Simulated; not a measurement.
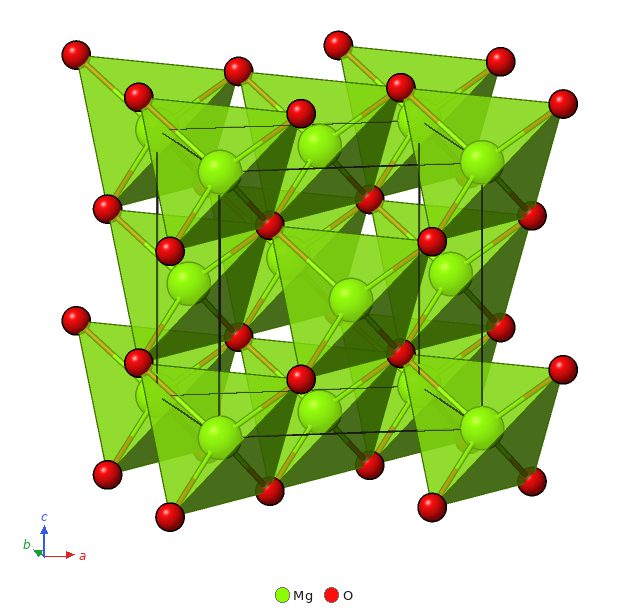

An orthographic polyhedral view of the structure, slightly off an axis. Lines trace the edges of the drawn cell (a repeat of the simulation cell). Some neighbours outside the box are added.

MgO, a = 4.564 Å, b = 4.671 Å, c = 4.564 Å, α = 90.00°, β = 90.00°, γ = 90.00°. Strictly the space group is I-4m2 (No. 119, within 0.01 Å). It is a distorted form of a face-centred cubic structure, space group F-43m (No. 216) within 0.25 Å: zinc blende (sphalerite type). The model was built from a structure type filled with these elements by a generator (whether the compound takes this form wasn't checked). The cell was then strained or its atoms displaced on purpose. A calculation with the program used it as input.

This one geometry was computed with an electronic-structure code (DFT, plane waves, PAW) at three levels of theory: PBE, HSE06 and r2SCAN. It was relaxed with r2SCAN and then strained.

> Which level gives the highest pressure at this volume, and what does that say about its equilibrium volume?

Highest: PBE (1.0 GPa), which points to the largest equilibrium volume. Lowest, with the smallest volume: HSE06 (-2.8 GPa) and r2SCAN (-2.8 GPa). Levels within 0.5 GPa of each other can't be told apart.

> How does the band gap change with the level of theory?

PBE: a gap of 3.51 eV, indirect, though the smallest direct gap is only 3 meV larger; r2SCAN: a gap of 4.18 eV, indirect, though the smallest direct gap is only 4 meV larger; HSE06: a gap of 5.10 eV, direct.

> Collect the results in a table.

| level | cutoff (eV) | k-mesh of the run's cell | gap (eV) | pressure (GPa) |
| --- | --- | --- | --- | --- |
| PBE | 420 | 10×10×10 | 3.51 | 1.0 |
| HSE06 | 420 | 6×6×6 | 5.10 | -2.8 |
| r2SCAN | 500 | 10×10×10 | 4.18 | -2.8 |

Gaps are taken on the k-mesh, the band path or extra points of each run.

Wall time of the runs with 2 atoms in the input: PBE single point, 1.3 s; r2SCAN single point, 2.4 s; HSE06 single point, 14 s. They ran on 4 threads (processor not recorded). This isn't a like-for-like benchmark. The program was a development build.
